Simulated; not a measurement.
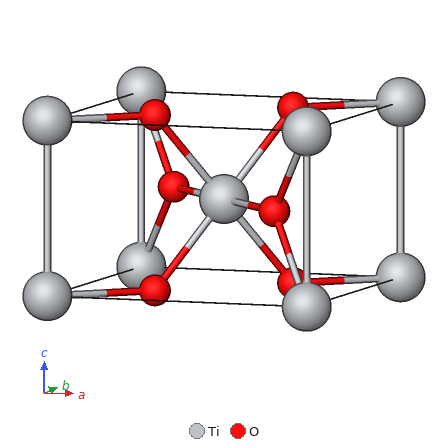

System: TiO₂, space group P4_2/mnm (No. 136) (cell built by us, not taken from a database). The picture shows the conventional cell.

Input of the run:
```
crystal:
  lattice:
    - [4.5912758593, 0.0, 0.0]
    - [0.0, 4.5912758593, 0.0]
    - [0.0, 0.0, 2.9389972098]
  atoms:
    - { symbol: Ti, position: [0.0, 0.0, 0.0] }
    - { symbol: Ti, position: [0.5, 0.5, 0.5] }
    - { symbol: O, position: [0.3044413194, 0.3044413194, 0.0] }
    - { symbol: O, position: [0.1955586806, 0.8044413194, 0.5] }
    - { symbol: O, position: [0.8044413194, 0.1955586806, 0.5] }
    - { symbol: O, position: [0.6955586806, 0.6955586806, 0.0] }
kpoints:
  mp_grid: { grid: [4, 4, 8] }
hamiltonian:
  xc: pbesol
scf:
  occupations: { method: fixed }
phonons:
  method: dfpt
  dielectric: true
  qpoints: [[0, 0, 0]]
  rigid_motions: translations
```

Command:
```bash
dft run input.yaml --threads 4 --pin off --max-ram 7372MiB --backend cpu --events-out ev --progress --plain --runs-dir out
```

How it was computed, with an electronic-structure code: perturbation theory at the zone centre of a relaxed insulator, optical modes (intensities summed over a level), dielectric tensors and Born charges, a negative frequency is imaginary, spin-unpolarised plane waves. Level: PBEsol.

- periodic directions: 3
- potentials: PAW
- wave cutoff: 420 eV
- k mesh: 4×4×8

What does the calculation give for the infrared spectrum of the zone-centre phonons?

The strongest infrared line is at 86.4 cm⁻¹, followed by 55.3 (77 % of it) and 477.6 (19 % of it).

| frequency (cm⁻¹) | degeneracy | infrared ((debye/Å)²/amu) |
| --- | --- | --- |
| 55.3 | 1 | 141 |
| 72.2 | 1 | 0 |
| 86.4 | 2 | 183 |
| 141.4 | 1 | 0 |
| 366.5 | 2 | 9.55 |
| 373.4 | 1 | 0 |
| 415.9 | 1 | 0 |
| 447.4 | 2 | 0 |
| 477.6 | 2 | 35.5 |
| 589.5 | 1 | 0 |
| 795.1 | 1 | 0 |

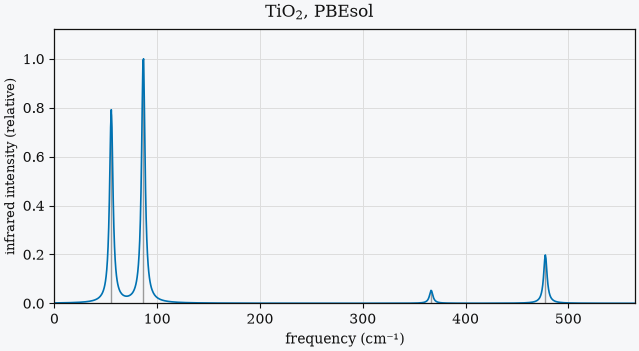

Lines are broadened by Lorentzians of 4 cm⁻¹ full width; the spectrum is scaled to its strongest line. These are zero-field (TO) frequencies; inactive modes don't show.

Caveats: response not fully shown to be converged on the k mesh.

The PBEsol phonon run behind this took 42 s of wall time on 4 threads of Arm Neoverse V1, with a peak memory of 0.84 GiB. The host was shared, so the time is rough. The program was a development build.
